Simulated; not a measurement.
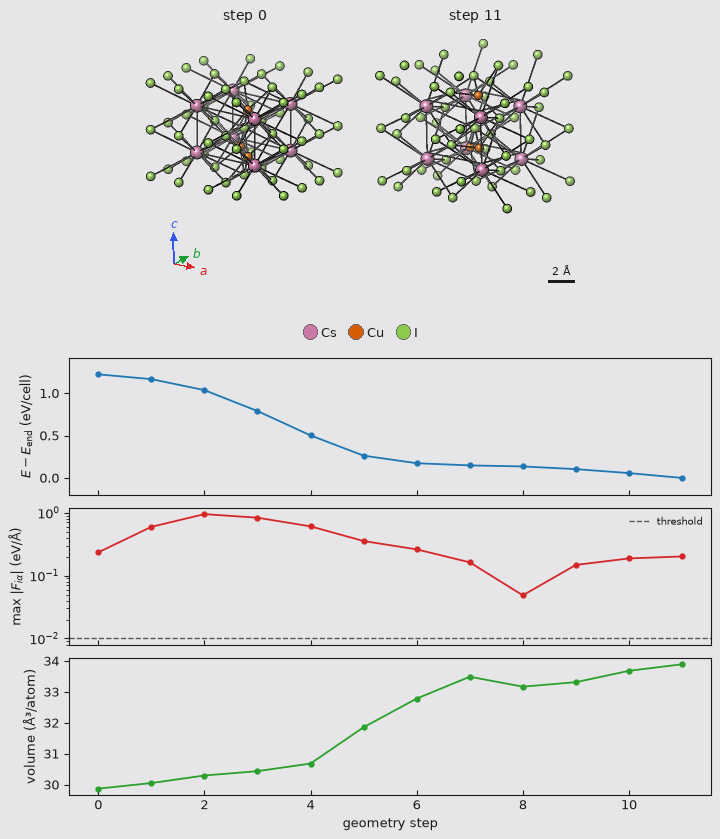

First and last geometry of a relaxation of solid CsCu2I3 (built on the YB2Ru3-191 type type), with the history of the run. A ball-and-stick model of the cell of the calculation, seen slightly off an axis.

Case: shaken.

Level of theory: DFT, PBEsol, plane waves, PAW.

The input:
```yaml
crystal:
  lattice:
    - [7.4574485537, 0.008612616, -0.0031554902]
    - [-3.7212655326, 6.423743232, -0.0148899976]
    - [-0.00160425, -0.0096673773, 3.7389843729]
  atoms:
    - { symbol: Cs, position: [-0.0027724405, 0.0001467873, -0.0008373586] }
    - { symbol: Cu, position: [0.3339758706, 0.6663283335, 0.0133925344] }
    - { symbol: Cu, position: [0.6672401508, 0.334367859, -0.0046079682] }
    - { symbol: I, position: [0.5010278649, -0.0054306347, 0.4993135641] }
    - { symbol: I, position: [-0.00693061, 0.5004484927, 0.5173494386] }
    - { symbol: I, position: [0.5022309, 0.5041490759, 0.5063845125] }
kpoints:
  mp_grid: { grid: [6, 6, 6] }
hamiltonian:
  xc: pbesol
scf:
  occupations: { method: fermi_dirac, width: 0.05 }
relax:
  f_tol: 0.01
  cell: {}
  max_steps: 120
```

Run as
```bash
dft run input.yaml --threads 2 --pin off --max-ram 2211MiB --backend cpu --events-out ev --progress --plain --runs-dir out
```

### Read the history and describe the run.

The run was cut off at its time limit before it had confirmed the relaxation, so the last structure need not be the relaxed one. Over 11 geometry steps the energy falls by 1.223 eV per cell of the calculation. The largest force component goes from 0.23 to 0.2 eV/Å. Pressure: 0.24 GPa at the start and −0.11 GPa at the end. The largest move relative to the cell is that of I4, 1.15 Å roughly along [−1 0 −3]. By element the largest moves are I 1.15 Å, Cu 0.73 Å, Cs 0.55 Å. The volume changes by +13.5 %, with a 7.457 → 7.179 Å (−3.7 %), b 7.424 → 7.690 Å (+3.6 %), c 3.739 → 4.247 Å (+13.6 %), α 90.2° → 95.5°, β 90.0° → 87.7°, γ 120.0° → 119.4°. Near-neighbour distances that change, for instance: Cu2–I4 2.862 → 4.451 Å, Cu3–I4 2.858 → 4.444 Å, Cs1–I5 4.178 → 5.739 Å, Cu3–I6 2.831 → 3.959 Å. Bonds break: Cs1–I5 (4.18 → 5.74 Å), Cu2–I4 (2.86 → 4.45 Å), Cu3–I4 (2.86 → 4.44 Å), Cu3–I6 (2.83 → 3.96 Å). Among the angles between lasting bonds that change: Cu2–I4–Cu3 98.5° → 146.4°, Cs1–I5–Cs1 128.2° → 165.3°, I4–Cu2–I5 134.9° → 105.7°. The space group stays P1 (No. 1).

Cost: the PBEsol relaxation behind this (6 atoms in its input) was stopped at its time limit after 25 min of wall time on 2 threads of Intel Xeon at 2.5 GHz (Skylake/Cascade Lake), with a peak memory of 1.3 GiB. The host was shared, and the program was a development build.
